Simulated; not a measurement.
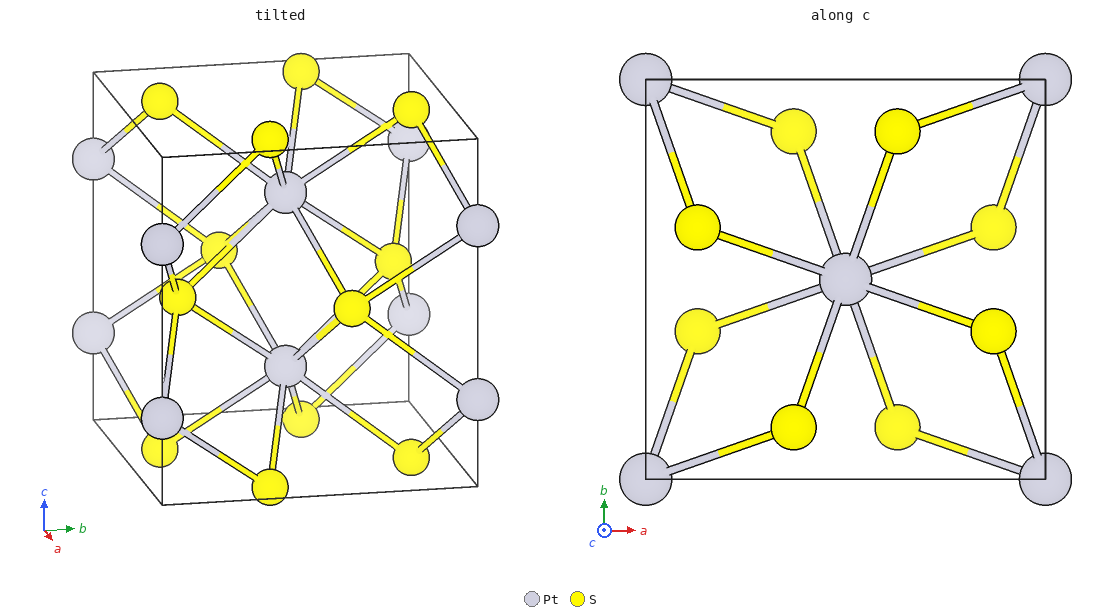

Drawn in the ball-and-stick manner and seen slightly off an axis and along the c axis. Lines trace the edges of the conventional unit cell. Cell: a = 5.64 Å, b = 5.64 Å, c = 6.31 Å, α = 90.00°, β = 90.00°, γ = 90.00°.

The model was built from a structure type filled with these elements by a generator (whether the compound takes this form wasn't checked). Earlier steps of the study may have refined or changed the cell and positions. It went into a calculation with the program.

> What is this?

Formula: PtS2. Its lattice is body-centred tetragonal, its space group I4/mcm (No. 140). One cell contains 4 Pt, 8 S, 12 atoms in all. Pt is coordinated by eight S at about 2.7 Å. Each S atom is coordinated by four Pt and one S (about 2.7 Å to Pt, 2.1 Å to S). The bonds build a three-dimensional framework.

Method used: DFT PBE, scalar-relativistic, plane waves, PAW. It ran with wavefunction cutoff 420 eV, k-points about 0.16 Å⁻¹ apart, Gaussian smearing of 0.1 eV, no spin polarisation.

> Does it come out as a metal, or with a gap?

No gap: in this calculation bands cross the Fermi level.

> What are the atomic charges by Bader's partition?

Pt +0.21 e; S -0.11 e.

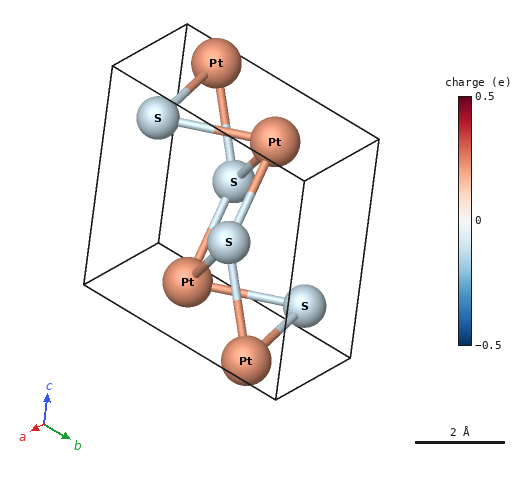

The atoms coloured by those charges. The run's cell of 6 atoms is drawn, so axes and origin can differ from the first picture.

> Is the structure in equilibrium?

Yes. All forces vanish to within 0.01 eV/Å. The pressure is 0.0 GPa, close to zero.

The PBE single point behind this (6 atoms in its input) took 95 s of wall time on one thread of Arm Neoverse V2, with a peak memory of 0.7 GiB. The command was `dft run input.yaml --threads 1 --pin off --max-ram 2048MiB --backend cpu --events-out ev --progress --plain --runs-dir out`. The host was shared, and the program was a development build.
